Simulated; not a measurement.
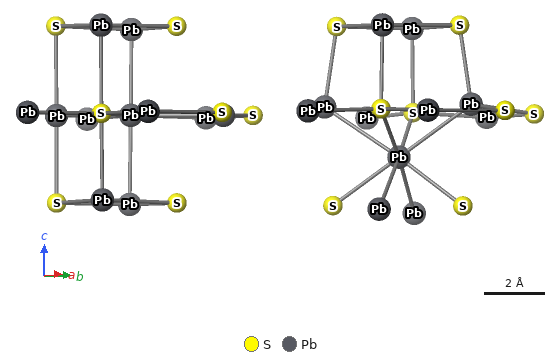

Two geometries of a defect cell of composition S$_{32}$Pb$_{33}$ (cell charge +3), drawn at one scale. One is the start of a relaxation, the other its converged end. The picture is a ball-and-stick view of the atoms within 5.0 Å of the atom that moves most (axes of the cell of the calculation (origin shifted)), seen from a free direction.

Theory: DFT, PBEsol, PAW, plane waves. (plane-wave cutoff 420 eV; k-point mesh 1 × 1 × 1; mesh shifted by (0.25, 0.25, 0.25); collinear spin; atoms relaxed in a fixed cell; force threshold 0.03 eV/Å; at most 80 steps)

Which geometry has the lower energy?

Answer. The right one is the relaxed one. The atom that moves furthest is a Pb atom (1.46 Å roughly along [−1 −1 −3]). Largest moves by element: Pb 1.46 Å, S 0.24 Å. The cell stays as it was. Near-neighbour distances that change, for instance: Pb–S 3.892 → 2.794 Å, Pb–S 3.411 → 2.689 Å, Pb–S 2.122 → 2.760 Å, Pb–S 3.353 → 2.760 Å. New near contacts form, among them: Pb–S (3.35 → 2.76 Å), Pb–S (3.41 → 2.69 Å), Pb–S (3.89 → 2.79 Å). Bond angles that change, for instance: Pb–Pb–Pb 178.1° → 111.2°, S–Pb–S 153.5° → 101.4°, S–Pb–S 152.1° → 111.0°. After 10 geometry steps the energy has fallen by 9.706 eV per cell of the calculation. The largest force component goes from 7.9 to 0.023 eV/Å. The program noted that the starting moments weren't kept.

Limits of the set-up: the cell is charged, on a uniform background, and energies carry no finite-size correction.

The PBEsol relaxation behind this (65 atoms in its input) took 12 s (wall time) on one NVIDIA GB200 GPU, with 8 threads of Arm Neoverse V2. The command was `dft run in.yaml --threads 8 --pin off --max-ram 118750MiB --runs-dir r --events-out ev --progress --plain --backend cuda --devices 0, --max-vram 170GiB`. The host was shared, and the program was a development build.
